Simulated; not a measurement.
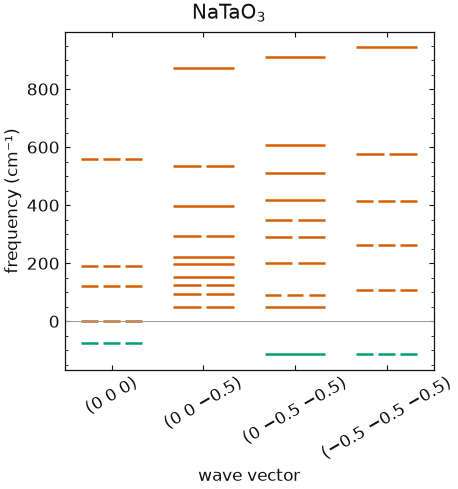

Calculation: harmonic phonon frequencies at the irreducible points of a q mesh with atoms at rest in the given cell, q in fractions of the reciprocal cell vectors, no long-range term at q = 0, imaginary frequencies are negative, the first points where there are many; plane waves with PAW datasets. Level: PBE, no spin polarisation.

wave cutoff 420 eV; k mesh 8×8×8; occupations fixed; pressure 0 GPa; phonon method linear response; q mesh 2×2×2.

The given structure:
```xyz
5
Lattice="3.9769 0.0000 0.0000 0.0000 3.9769 0.0000 0.0000 0.0000 3.9769" Properties=species:S:1:pos:R:3 pbc="T T T"
Na    0.0000    0.0000    0.0000
Ta    1.9885    1.9885    1.9885
O     1.9885    1.9885    0.0000
O     0.0000    1.9885    1.9885
O     1.9885    0.0000    1.9885
```

Figure. Phonon frequencies at several wave vectors (in fractions of the reciprocal vectors of the given cell) for NaTaO₃, space group Pm-3m (No. 221) (cell built by us, not taken from a database). Imaginary frequencies are drawn as negative.

Imaginary modes appear at (0 0 0), (0 −0.5 −0.5) and (−0.5 −0.5 −0.5), the softest at 113.2i cm⁻¹, so the structure is dynamically unstable. The highest mode among the wave vectors computed lies at 943.7 cm⁻¹, at (−0.5 −0.5 −0.5) (at the zone centre itself the field of polar modes is left out).

Caveats: vibrations at or below zero.

Input of the run:
```
crystal:
  lattice:
    - [3.9769188406, 0.0, 0.0]
    - [0.0, 3.9769188406, 0.0]
    - [0.0, 0.0, 3.9769188406]
  atoms:
    - { symbol: Na, position: [0.0, 0.0, 0.0] }
    - { symbol: Ta, position: [0.5, 0.5, 0.5] }
    - { symbol: O, position: [0.5, 0.5, 0.0] }
    - { symbol: O, position: [0.0, 0.5, 0.5] }
    - { symbol: O, position: [0.5, 0.0, 0.5] }
basis:
  ecutwfc: 420
kpoints:
  mp_grid: { grid: [8, 8, 8] }
hamiltonian:
  xc: pbe
scf:
  occupations: { method: fixed }
output:
  eigenvalues: true
phonons:
  method: dfpt
  dielectric: true
  rigid_motions: translations
  eigenvectors: true
  qmesh: [2, 2, 2]
  temperatures: { t_max: 1000, t_step: 100 }
  qpath:
    path:
      - [[0.0, 0.0, 0.0], [0.0, 0.5, 0.0], [0.5, 0.5, 0.0], [0.0, 0.0, 0.0], [0.5, 0.5, 0.5], [0.0, 0.5, 0.0]]
      - [[0.5, 0.5, 0.5], [0.5, 0.5, 0.0]]
    npoints: 8
```

Launched with:
```bash
dft run input.yaml --threads 1 --pin off --max-ram 2560MiB --backend cpu --events-out ev --progress --plain --runs-dir out
```

The PBE phonon run behind this needed 17 min (wall time) on one thread of Arm Neoverse N1, with a peak memory of 1.2 GiB. The host was shared, and the program was a development build.
